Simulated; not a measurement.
Start from this file.

```
Ga P
1.0
     0.04377   -2.70570    2.60492
     2.73083    0.00811    2.65680
    -2.58777    2.71827    5.17864
Ga P
2 2
Direct
  0.00000 0.00000 0.00000
  0.53615 0.42997 0.51341
  0.69599 0.56992 0.12442
  0.18778 0.06145 0.61863
```

Characterise the structure given above.

Answer. The structure is one of GaP. Space group: P1, with no symmetry beyond the lattice. It is a distorted form of a face-centred cubic structure, space group F-43m (No. 216) within 0.60 Å: zinc blende (sphalerite type). In the cell are 2 Ga, 2 P, which makes 2 formula units. The polyhedra are GaP4 tetrahedra; they share corners. Around each Ga lie four P in a distorted tetrahedral arrangement at 2.17 to 2.51 Å. P bonds to four Ga in a distorted tetrahedral arrangement at 2.17 to 2.51 Å. The bonds build a three-dimensional framework.

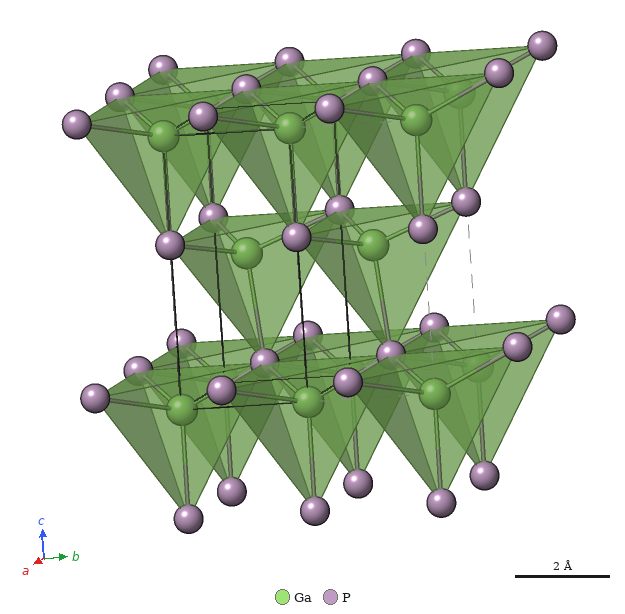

This polyhedral model is shown slightly off an axis. One unit cell is drawn solid; the view covers 1×2×1 cells. A few atoms beyond the faces are included.

About the cell: it is a known structure type with the cell strained and the atoms shaken on purpose, and it is unrelaxed. It was run through an electronic-structure code as a DFT input.

At this level of theory the cell isn't at rest (compressed, at 14 GPa and force components up to 2.0 eV/Å), so its distances can differ from those at equilibrium, the more so the softer the solid.

The run behind this (4 atoms in its input) needed 57 s of wall time on 2 threads (processor not recorded). The program was a development build.
